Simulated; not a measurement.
System: ScAlN2 (ordered alloy on rocksalt lattice), space group R-3m, 4 atoms in the primitive cell, relaxed with r2SCAN; a = 3.037 Å, c = 14.746 Å (hexagonal axes). Starting point: PBE, built-in PAW set, no spin polarisation, no spin-orbit coupling, 6×6×6 k mesh, 420 eV cutoff, fixed occupations. Many-body step: G0W0 with empty bands 63, screening cutoff 80 eV and frequency treatment contour deformation.

In PBE the smallest gap over these k points is 0.76 eV, with direct gaps of 2.59 eV at F, 3.05 eV at Γ and 3.20 eV at L.

Q: What does G0W0 give?

A: Over the k points that were corrected, the smallest gap goes from 0.76 eV in PBE (Γ to F) to 1.76 eV in G0W0 (Γ to F), a change of +1.00 eV (+132 %). Counted from the valence top, the lowest empty level moves by +1.00 eV at F, +1.42 eV at Γ and +1.26 eV at L; over the 14 points that were corrected the shifts run from +1.00 to +1.42 eV: a spread of 0.42 eV on a mean of 1.23 eV, so one scissor shift describes this level only roughly. The top filled level also moves against the valence top, by −0.26 eV at F. The quasiparticle weight (renormalisation factor) lies between 0.75 and 0.79 for the top filled and first empty levels.

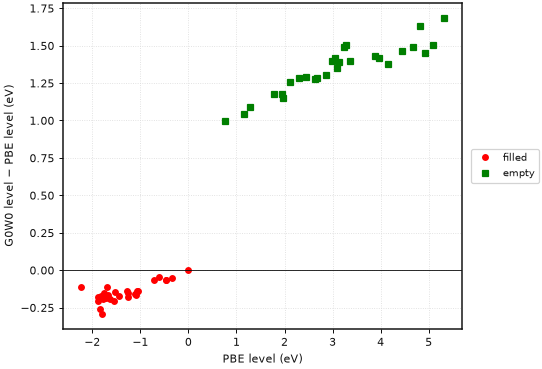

Change of each level from PBE to G0W0 against its PBE energy, both sets counted from their own valence top.

| k point | PBE direct gap (eV) | G0W0 direct gap (eV) |
| --- | --- | --- |
| F | 2.59 | 3.85 |
| Γ | 3.05 | 4.47 |
| L | 3.20 | 4.63 |

The k mesh is thin for GW. The cell was built by a generator and needn't be a form met in nature. Bands, cutoffs and mesh are finite, so these values aren't at the basis limit.

Timing: the run behind this (4 atoms in its input) took 3.7 min of wall time on 2 threads of Intel Xeon at 2.5 GHz (Skylake/Cascade Lake), with a peak memory of 0.4 GiB. Launch command: `dft run input.yaml --threads 2 --pin off --max-ram 3686MiB --backend cpu --events-out ev --progress --plain --runs-dir out`. The host was shared, so the time is rough. The program was a development build.
